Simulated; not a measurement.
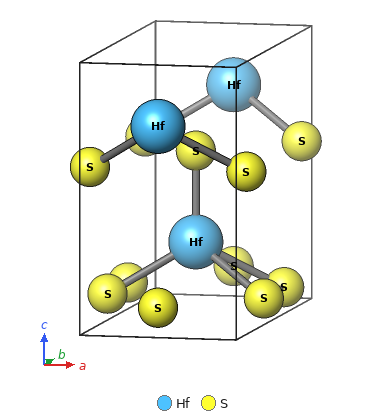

An orthographic ball-and-stick view of the structure, slightly off an axis. Atoms at the boundary of the conventional unit cell (the box) are drawn once for each face, edge or corner they touch. Cell: a = 3.94 Å, b = 8.15 Å, c = 6.74 Å, α = 90.00°, β = 90.00°, γ = 90.00°.

Its origin is a random cell made by a generator, so it need not be a real form of the compound. Earlier steps of the study may have refined or changed the cell and positions. It went into a calculation with the program.

Q: Describe the arrangement of the atoms.

A: The stoichiometry is HfS3. Its lattice is base-centred orthorhombic, its space group Amm2 (No. 38). Content of the cell: 2 Hf, 6 S (Z = 2). Around each Hf lie five S at about 2.3 to 2.6 Å. S takes two kinds of site: 4d with two Hf and one S in a trigonal pyramidal arrangement (about 2.6 Å to Hf, 2.2 Å to S); 2b with one Hf at about 2.3 Å. The bonds build HfS3 chains along [100].

Method used: unnamed code, DFT PBE, scalar-relativistic, plane waves, PAW. It ran with cutoff 420 eV, k-points about 0.20 Å⁻¹ apart, Gaussian smearing of 0.02 eV, no spin polarisation.

Q: Predict the gap.

A: A semiconductor at this level, with a gap of 1.40 eV, indirect.

Q: Predict the Bader charges.

A: Hf +2.04 e; S -0.91 to -0.57 e.

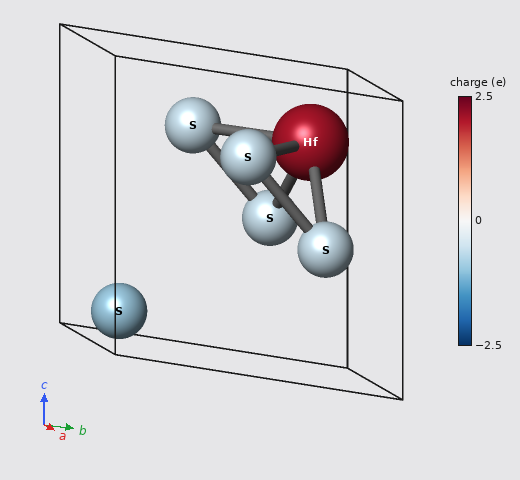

The atoms coloured by those charges. The run's cell of 4 atoms is drawn, so axes and origin can differ from the first picture.

Q: Is this an equilibrium geometry for the method given?

A: Yes. All forces vanish to within 0.01 eV/Å. The pressure is 0.0 GPa, close to zero.

The PBE single point behind this (4 atoms in its input) took 56 s of wall time on one thread of AMD EPYC 9R45 (Zen 5), with a peak memory of 0.67 GiB. The command was `dft run input.yaml --threads 1 --pin off --max-ram 2560MiB --backend cpu --events-out ev --progress --plain --runs-dir out`. The host was shared, so the time is rough. The program was a development build.
